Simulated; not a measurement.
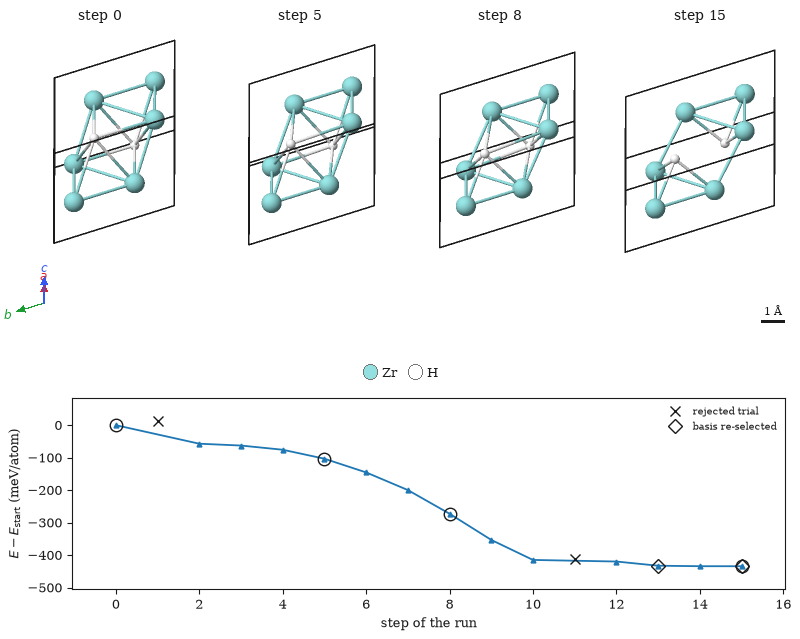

Frames of a relaxation of a crystal of Zr3H (a generated structure, set up in P6_3/mmc) (coarse preliminary run), marked on the history of the run. A ball-and-stick model of the cell of the calculation, seen from a free direction.

Method: DFT PBE, scalar-relativistic, plane waves, PAW. (plane-wave cutoff 420 eV; k-point mesh 3 × 3 × 4; occupations gaussian; smearing width 0.1 eV; no spin polarisation; cell and atoms relaxed; force threshold 0.04 eV/Å; at most 70 steps)

**What happens along the run?**

After 11 accepted moves (15 points after the start) the energy has fallen by 434 meV per atom. Largest force component: 1.4 eV/Å at the start, 0.0094 eV/Å at the end. The pressure goes from 4.94 to 0.14 GPa. The line search rejected the trial steps at points 1, 11 of the run, counted from 0. The SCF was repeated twice at an unchanged geometry on a basis and grid sized afresh for the cell, which shifted the energy by 12.9 meV per atom at most. The largest moves relative to the cell, 0.47 Å, are those of Zr atoms. H stays in place. The volume changes by +5.7 %, with a = b 6.044 → 7.495 Å (+24.0 %), c 4.666 → 3.207 Å (−31.3 %). Among the contacts that change: Zr–Zr 2.987 → 4.517 Å, Zr–Zr 4.666 → 3.207 Å, H–Zr 3.022 → 3.774 Å, H–Zr 2.925 → 2.351 Å. Near contacts open, among them: Zr–Zr (2.99 → 4.52 Å). Bond angles that change, for instance: Zr–Zr–Zr 107.1° → 63.2°, Zr–Zr–Zr 62.0° → 95.1°, Zr–Zr–Zr 121.0° → 137.5°. The space group stays P6_3/mmc (No. 194). Energy changes below include the shifts from bases selected anew. From step 0 to 5: Zr atoms move most (0.17 Å), volume −0.7 %, energy −103 meV per atom. From step 5 to 8: Zr atoms move most (0.15 Å), volume −3.4 %, energy −169 meV per atom. From step 8 to 15: Zr atoms move most (0.10 Å), volume +10.1 %, energy −162 meV per atom.

```tsv
step	E − E(0), meV/atom	largest force component, eV/Å	pressure, GPa	volume, Å³/atom	note
0	0.00	1.3948	4.94	18.450	
1	12.87	1.5782	-1.49	19.589	rejected
2	-57.06	0.0626	-1.78	19.579	
3	-62.72	0.0027	-0.61	19.209	
4	-75.61	0.0301	0.85	18.749	
5	-103.25	0.0330	2.02	18.328	
6	-145.41	0.0800	2.75	18.076	
7	-199.69	0.4450	4.52	17.844	
8	-272.59	0.2728	5.95	17.703	
9	-353.18	0.2767	3.52	18.510	
10	-414.81	0.0239	2.54	18.793	
11	-410.76	0.1907	-3.28	20.055	rejected
12	-419.71	0.0038	0.39	19.242	
13	-432.61	0.0021	1.17	19.242	same geometry, new basis
14	-434.12	0.0094	0.14	19.500	
15	-434.19	0.0094	0.14	19.500	same geometry, new basis
```

Time and hardware: the PBE cell relaxation behind this (8 atoms in its input) needed 2 min of wall time on one thread of Intel Xeon at 2.5 GHz (Skylake/Cascade Lake), with a peak memory of 0.45 GiB. The command was `dft run input.yaml --threads 1 --pin off --max-ram 2560MiB --backend cpu --events-out ev --progress --plain --runs-dir out`. The host was shared with other jobs. The program was a development build.
